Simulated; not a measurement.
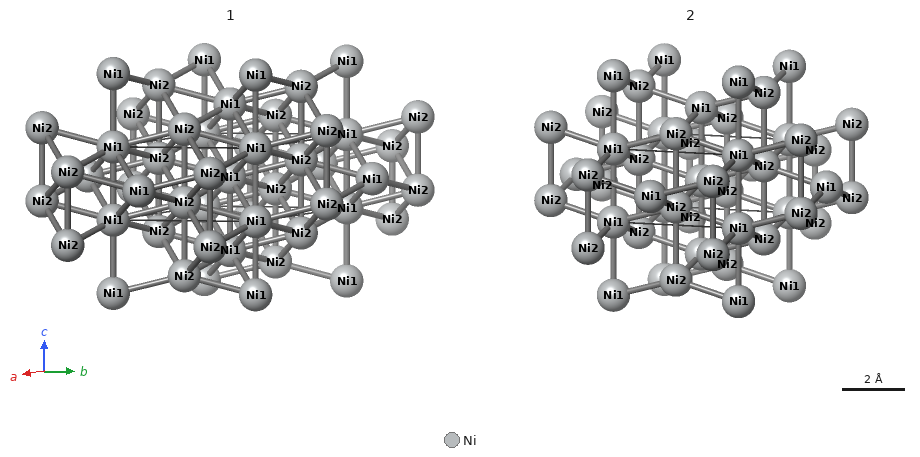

Two geometries of a crystal of Ni (a generated structure, set up in I4_1/amd), drawn at one scale. One is the start of a relaxation, the other its converged end. A ball-and-stick model of the conventional cell (2 times the calculation's cell), seen slightly off an axis. Lengths and directions refer to the drawn axes.

Method: DFT, r2SCAN, plane waves (500 eV) with PAW, scalar-relativistic. Set-up: plane-wave cutoff 500 eV; k-point mesh 15 × 15 × 10; occupations fermi dirac; smearing width 0.1 eV; no spin polarisation; cell and atoms relaxed; force threshold 0.01 eV/Å; at most 60 steps.

**Which of the two is the end point?**

Structure 1 is the relaxed one. Phase: beta-Sn type. The atoms keep their places relative to the cell (all moves are under 0.005 Å). Cell: a = b 4.382 → 4.636 Å (+5.8 %), c 2.393 → 2.395 Å (+0.1 %), γ 90.0° → 124.9°. Volume −8.2 %. Among the contacts that change: Ni1–Ni1 3.322 → 2.454 Å, Ni1–Ni2 2.271 → 2.394 Å. New near contacts form: Ni1–Ni1 (3.32 → 2.45 Å), Ni1–Ni1 (3.32 → 2.46 Å), Ni2–Ni2 (3.32 → 2.45 Å), Ni2–Ni2 (3.32 → 2.46 Å). Among the angles between lasting bonds that change: Ni2–Ni1–Ni2 94.0° → 126.8°, Ni2–Ni1–Ni2 94.0° → 61.6°. The space group (tolerance 0.01 Å) goes from I4_1/amd (No. 141) to Fddd (No. 70). The energy falls by 378 meV per atom in 15 accepted moves (17 points after the start). Largest force component: 0.00062 eV/Å at the start, 0.00044 eV/Å at the end. The pressure goes from −1.69 to 0.00 GPa. At 2 points the geometry stayed and the basis and grid were re-selected for the new cell (energy shift of 17.2 meV per atom at most each time). Cost: 15 min on 1 thread of Intel(R) Xeon(R) Platinum 8259CL CPU @ 2.50GHz (Skylake/Cascade Lake), with other jobs on the host, peak memory 0.87 GiB.
